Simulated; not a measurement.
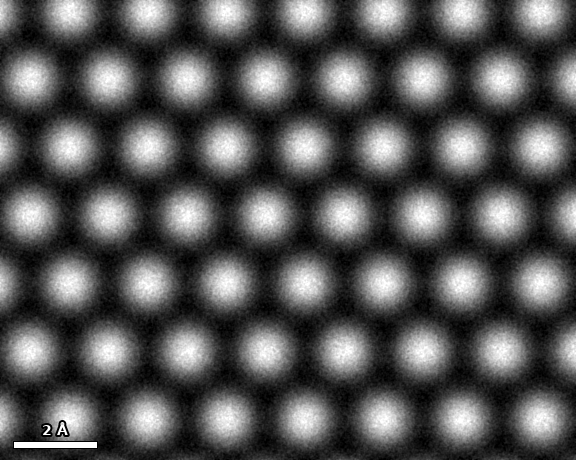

Z-contrast image of a crystal. The image is simulated as a sum over atoms of Z^1.6, blurred by a 1.20 Å probe (no channelling). The probe carries 15 % of its weight in a tail 2.5 times as wide. Shot noise was added.

### What two-dimensional lattice does the image show, and how large is its cell?

The pattern repeats on a hexagonal net with a repeat of 1.9 Å.

### Which plane group does this projection have?

p6mm: sixfold points with mirror lines through them.

### How many columns does the smallest repeating cell hold, and how many levels of brightness?

1 column in the primitive cell of 3.2 Å², all of one brightness.

The crystal is In (Fm-3m, No. 225) seen along [111]. Model: a calculation's starting geometry; the starting structure was generated, so it need not be a known form of this composition.

The calculation behind this took 1.6 s (wall time) on 2 threads of Arm Neoverse V1. The host was shared, so the time is rough. The program was a development build.
